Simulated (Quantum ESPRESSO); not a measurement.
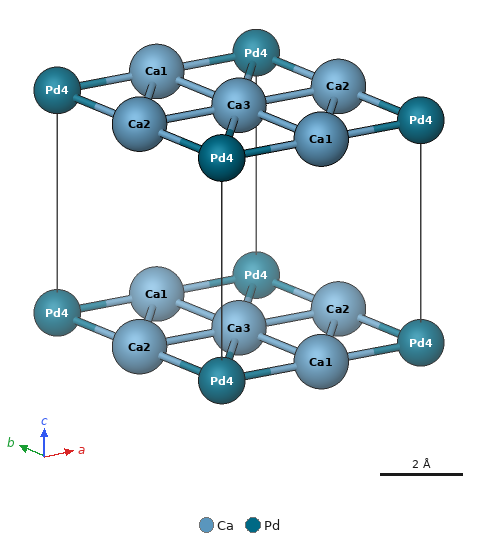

Fig. 1: The input geometry (ball-and-stick view of the cell of the calculation, seen at an oblique angle; atoms are numbered from 1 in the order of the input). An atom can appear more than once, as a periodic image.

Run report: Ca₃Pd, band-structure run (part 1 of 2)

System: Ca₃Pd (4 atoms in the cell).
Method: Kohn-Sham DFT of a periodic cell, PBE with rVV10, JTH 2.0 PBE, no spin polarisation (Quantum ESPRESSO 7.5).

The structure was made by a generator; it need not be a known phase.

The program's output:
```
This program is part of the open-source Quantum ESPRESSO suite
     for quantum simulation of materials; please cite
         "P. Giannozzi et al., J. Phys.:Condens. Matter 21 395502 (2009);
         "P. Giannozzi et al., J. Phys.:Condens. Matter 29 465901 (2017);
         "P. Giannozzi et al., J. Chem. Phys. 152 154105 (2020);
          URL
     in publications or presentations arising from this work. More details at

     file Ca.GGA_PBE-JTH.UPF: wavefunction(s)  4S 3P 0P 3D 0D renormalized
     file Pd.GGA_PBE-JTH.UPF: wavefunction(s)  4S 5S 4P 0P 4D 0D renormalized

     IMPORTANT: XC functional enforced from input :
     Exchange-correlation= SLA+PW+PBX+PBC+VV10
                           (   1   4   3   4  26   0   0)
     Any further DFT definition will be discarded
     Please, verify this is what you really want

     Message from routine setup:
     using ibrav=0 with symmetry is DISCOURAGED, use correct ibrav instead

     G-vector sticks info
     --------------------
     sticks:   dense  smooth     PW     G-vecs:    dense   smooth      PW
     Sum        1417     955    283                52975    28959    4531

     Using Slab Decomposition

     bravais-lattice index     =            0
     lattice parameter (alat)  =       9.8101  a.u.
     unit-cell volume          =     989.4889 (a.u.)^3
     number of atoms/cell      =            4
     number of atomic types    =            2
     number of electrons       =        48.00
     number of Kohn-Sham states=           33
     kinetic-energy cutoff     =      36.0000  Ry
     charge density cutoff     =     216.0000  Ry
     scf convergence threshold =      8.0E-10
     mixing beta               =       0.5000
     number of iterations used =            8  plain     mixing
     Exchange-correlation= SLA+PW+PBX+PBC+VV10
                           (   1   4   3   4  26   0   0)

     celldm(1)=   9.810126  celldm(2)=   0.000000  celldm(3)=   0.000000
     celldm(4)=   0.000000  celldm(5)=   0.000000  celldm(6)=   0.000000

     crystal axes: (cart. coord. in units of alat)
               a(1) = (   1.000000   0.000000   0.000000 )
               a(2) = (  -0.500000   0.866025   0.000000 )
               a(3) = (   0.000000   0.000000   1.210198 )

     reciprocal axes: (cart. coord. in units 2 pi/alat)
               b(1) = (  1.000000  0.577350 -0.000000 )
               b(2) = (  0.000000  1.154701  0.000000 )
               b(3) = (  0.000000 -0.000000  0.826311 )

     PseudoPot. # 1 for Ca read from file:
     Ca.GGA_PBE-JTH.UPF
     Pseudo is Projector augmented-wave + core cor, Zval = 10.0
     Generated using ATOMPAW code
     Shape of augmentation charge: SINC**2
     Using radial grid of 1017 points,  6 beta functions with:
                l(1) =   0
                l(2) =   0
                l(3) =   1
                l(4) =   1
                l(5) =   2
                l(6) =   2
     Q(r) pseudized with 0 coefficients

     PseudoPot. # 2 for Pd read from file:
     Pd.GGA_PBE-JTH.UPF
     Pseudo is Projector augmented-wave + core cor, Zval = 18.0
     Generated using ATOMPAW code
     Shape of augmentation charge: SINC**2
     Using radial grid of 1083 points,  6 beta functions with:
                l(1) =   0
                l(2) =   0
                l(3) =   1
                l(4) =   1
                l(5) =   2
                l(6) =   2
     Q(r) pseudized with 0 coefficients

     atomic species   valence    mass     pseudopotential
     Ca               10.00    40.07800     Ca( 1.00)
     Pd               18.00   106.42000     Pd( 1.00)

     24 Sym. Ops., with inversion, found

   Cartesian axes

     site n.     atom                  positions (alat units)
         1        Ca     tau(   1) = (   0.5000000   0.0000000   0.0000000  )
         2        Ca     tau(   2) = (  -0.2500000   0.4330127   0.0000000  )
         3        Ca     tau(   3) = (   0.2500000   0.4330127   0.0000000  )
         4        Pd     tau(   4) = (   0.0000000   0.0000000   0.0000000  )

     number of k points=    21  Fermi-Dirac smearing, width (Ry)=  0.0147
                       cart. coord. in units 2pi/alat
        k(    1) = (   0.0000000   0.0000000   0.0000000), wk =   0.0111111
        k(    2) = (   0.0000000   0.0000000   0.1652622), wk =   0.0222222
        k(    3) = (   0.0000000   0.0000000   0.3305244), wk =   0.0222222
        k(    4) = (   0.0000000   0.1924501   0.0000000), wk =   0.0666667
        k(    5) = (   0.0000000   0.1924501   0.1652622), wk =   0.1333333
        k(    6) = (   0.0000000   0.1924501   0.3305244), wk =   0.1333333
        k(    7) = (   0.0000000   0.3849002   0.0000000), wk =   0.0666667
        k(    8) = (   0.0000000   0.3849002   0.1652622), wk =   0.1333333
        k(    9) = (   0.0000000   0.3849002   0.3305244), wk =   0.1333333
        k(   10) = (   0.0000000  -0.5773503   0.0000000), wk =   0.0333333
        k(   11) = (   0.0000000  -0.5773503   0.1652622), wk =   0.0666667
        k(   12) = (   0.0000000  -0.5773503   0.3305244), wk =   0.0666667
        k(   13) = (   0.1666667   0.2886751   0.0000000), wk =   0.0666667
        k(   14) = (   0.1666667   0.2886751   0.1652622), wk =   0.1333333
        k(   15) = (   0.1666667   0.2886751   0.3305244), wk =   0.1333333
        k(   16) = (   0.1666667   0.4811252   0.0000000), wk =   0.1333333
        k(   17) = (   0.1666667   0.4811252   0.1652622), wk =   0.2666667
        k(   18) = (   0.1666667   0.4811252   0.3305244), wk =   0.2666667
        k(   19) = (   0.3333333   0.5773503   0.0000000), wk =   0.0222222
        k(   20) = (   0.3333333   0.5773503   0.1652622), wk =   0.0444444
        k(   21) = (   0.3333333   0.5773503   0.3305244), wk =   0.0444444

     Dense  grid:    52975 G-vectors     FFT dimensions: (  45,  45,  60)

     Smooth grid:    28959 G-vectors     FFT dimensions: (  40,  40,  45)

     Check: negative core charge=   -0.000013

     Initial potential from superposition of free atoms

     starting charge      47.9849, renormalised to      48.0000

Carrying out rVV10 run using the following parameters:
Nqs =      20    Nr_points =    1024   r_max =   100.000
b_value =  6.30000    beta =  0.00901
     q_mesh =  0.00010000  0.00030000  0.00058939  0.00100810
               0.00161396  0.00249058  0.00375900  0.00559430
               0.00824984  0.01209221  0.01765183  0.02569619
               0.03733578  0.05417739  0.07854596  0.11380545
               0.16482331  0.23864234  0.34545298  0.50000000

Gradients computed in Reciprocal space

     Starting wfcs are   72 randomized atomic wfcs

     Self-consistent Calculation

     iteration #  1     ecut=    36.00 Ry     beta= 0.50
     Davidson diagonalization with overlap
     ethr =  1.00E-02,  avg # of iterations =  2.6

     total energy              =    -911.52962269 Ry
     estimated scf accuracy    <       0.72119516 Ry

     iteration #  2     ecut=    36.00 Ry     beta= 0.50
     Davidson diagonalization with overlap
     ethr =  1.50E-03,  avg # of iterations =  5.2

     total energy              =    -911.69006659 Ry
     estimated scf accuracy    <       0.27997316 Ry

     iteration #  3     ecut=    36.00 Ry     beta= 0.50
     Davidson diagonalization with overlap
     ethr =  5.83E-04,  avg # of iterations =  2.8

     total energy              =    -911.74589770 Ry
     estimated scf accuracy    <       0.04049096 Ry

     iteration #  4     ecut=    36.00 Ry     beta= 0.50
     Davidson diagonalization with overlap
     ethr =  8.44E-05,  avg # of iterations =  5.6

     total energy              =    -911.75585981 Ry
     estimated scf accuracy    <       0.00368667 Ry

     iteration #  5     ecut=    36.00 Ry     beta= 0.50
     Davidson diagonalization with overlap
     ethr =  7.68E-06,  avg # of iterations =  6.2

     total energy              =    -911.75772104 Ry
     estimated scf accuracy    <       0.00037780 Ry

     iteration #  6     ecut=    36.00 Ry     beta= 0.50
     Davidson diagonalization with overlap
     ethr =  7.87E-07,  avg # of iterations =  5.7

     total energy              =    -911.75786063 Ry
     estimated scf accuracy    <       0.00005547 Ry

     iteration #  7     ecut=    36.00 Ry     beta= 0.50
     Davidson diagonalization with overlap
     ethr =  1.16E-07,  avg # of iterations =  4.5

     total energy              =    -911.75787513 Ry
     estimated scf accuracy    <       0.00000350 Ry

     iteration #  8     ecut=    36.00 Ry     beta= 0.50
     Davidson diagonalization with overlap
     ethr =  7.30E-09,  avg # of iterations =  5.7

     total energy              =    -911.75787887 Ry
     estimated scf accuracy    <       0.00000083 Ry

     iteration #  9     ecut=    36.00 Ry     beta= 0.50
     Davidson diagonalization with overlap
     ethr =  1.74E-09,  avg # of iterations =  4.0

     total energy              =    -911.75787910 Ry
     estimated scf accuracy    <       0.00000002 Ry

     iteration # 10     ecut=    36.00 Ry     beta= 0.50
     Davidson diagonalization with overlap
     ethr =  3.53E-11,  avg # of iterations =  8.4

     total energy              =    -911.75787914 Ry
     estimated scf accuracy    <       0.00000001 Ry

     iteration # 11     ecut=    36.00 Ry     beta= 0.50
     Davidson diagonalization with overlap
     ethr =  2.66E-11,  avg # of iterations =  2.3

     End of self-consistent calculation

          k = 0.0000 0.0000 0.0000 (  3635 PWs)   bands (ev):

   -79.4405 -45.3941 -45.3941 -44.8418 -35.8144 -35.1180 -35.1180 -18.5760
   -17.3705 -17.3705 -16.6809 -16.1287 -16.1287 -15.6915 -15.3737 -15.3737
     0.9483   0.9483   1.1804   1.9629   1.9629   2.7671   4.2036   5.2863
     6.3224   6.6321   7.2403   7.2403   8.3086   8.3086   9.7630   9.7631
     9.9296

          k = 0.0000 0.0000 0.1653 (  3611 PWs)   bands (ev):

   -79.4405 -45.3941 -45.3941 -44.8418 -35.8144 -35.1180 -35.1180 -18.5759
   -17.3704 -17.3704 -16.6812 -16.1285 -16.1285 -15.6913 -15.3737 -15.3737
     0.9486   0.9486   1.1876   1.9609   1.9610   2.8447   4.2074   5.2694
     5.8142   6.9350   7.2419   7.2419   8.2868   8.2868   9.8544   9.8544
    10.0098

          k = 0.0000 0.0000 0.3305 (  3604 PWs)   bands (ev):

   -79.4405 -45.3941 -45.3941 -44.8418 -35.8144 -35.1180 -35.1180 -18.5759
   -17.3704 -17.3704 -16.6813 -16.1285 -16.1285 -15.6913 -15.3737 -15.3737
     0.9488   0.9488   1.1990   1.9577   1.9577   2.9961   4.2140   5.2427
     5.2946   7.1260   7.2442   7.2442   8.2544   8.2544  10.0305  10.0306
    10.1426

          k = 0.0000 0.1925 0.0000 (  3636 PWs)   bands (ev):

   -79.4405 -45.3946 -45.3942 -44.8418 -35.7743 -35.1617 -35.1173 -18.4310
   -17.3679 -17.2689 -16.6506 -16.1636 -16.1296 -15.7977 -15.5966 -15.4101
     1.0434   1.1553   1.4892   2.0011   2.0431   2.8912   4.4764   5.4454
     6.4226   6.5152   7.0236   7.4269   8.0811   8.4178   8.7075   9.2144
     9.4327

          k = 0.0000 0.1925 0.1653 (  3611 PWs)   bands (ev):

   -79.4405 -45.3946 -45.3942 -44.8418 -35.7743 -35.1617 -35.1173 -18.4309
   -17.3678 -17.2688 -16.6507 -16.1634 -16.1294 -15.7976 -15.5966 -15.4102
     1.0439   1.1555   1.4950   1.9991   2.0405   2.9672   4.4841   5.4238
     5.8736   6.9034   7.0315   7.4319   7.9935   8.3926   8.8425   9.3093
     9.5105

          k = 0.0000 0.1925 0.3305 (  3619 PWs)   bands (ev):

   -79.4405 -45.3946 -45.3942 -44.8418 -35.7743 -35.1617 -35.1173 -18.4309
   -17.3678 -17.2688 -16.6509 -16.1635 -16.1294 -15.7976 -15.5967 -15.4102
     1.0444   1.1558   1.5038   1.9957   2.0361   3.1138   4.4997   5.3804
     5.3902   7.0311   7.1792   7.4395   7.8283   8.3573   9.0741   9.4723
     9.6689

          k = 0.0000 0.3849 0.0000 (  3600 PWs)   bands (ev):

   -79.4405 -45.3957 -45.3946 -44.8417 -35.6693 -35.2739 -35.1158 -18.1008
   -17.2749 -16.9823 -16.5711 -16.2518 -16.1671 -16.1310 -16.1235 -15.4516
     1.2074   1.6143   2.0795   2.2204   2.2502   3.2786   5.0722   5.8466
     6.2239   6.3403   6.5914   7.5624   7.6434   7.8711   8.2615   8.7611
     8.9905

          k = 0.0000 0.3849 0.1653 (  3617 PWs)   bands (ev):

   -79.4405 -45.3957 -45.3946 -44.8418 -35.6693 -35.2739 -35.1158 -18.1009
   -17.2749 -16.9824 -16.5712 -16.2518 -16.1671 -16.1312 -16.1235 -15.4517
     1.2078   1.6144   2.0772   2.2157   2.2513   3.3501   5.1033   5.8083
     5.9350   6.3837   6.7335   7.5326   7.5899   8.0298   8.3315   8.7240
     9.0435

          k = 0.0000 0.3849 0.3305 (  3609 PWs)   bands (ev):

   -79.4405 -45.3957 -45.3946 -44.8417 -35.6693 -35.2739 -35.1158 -18.1008
   -17.2749 -16.9824 -16.5713 -16.2518 -16.1671 -16.1312 -16.1235 -15.4517
     1.2087   1.6147   2.0736   2.2088   2.2528   3.4840   5.1649   5.5687
     5.7540   6.4255   6.9577   7.2929   7.6352   8.2005   8.5542   8.6787
     9.1140

          k = 0.0000-0.5774 0.0000 (  3610 PWs)   bands (ev):
```

Time and hardware: the Quantum ESPRESSO run behind this (4 atoms in its input) took 3.5 min of wall time on one thread of Intel Xeon 6975P-C (Granite Rapids). The host was shared with other jobs.
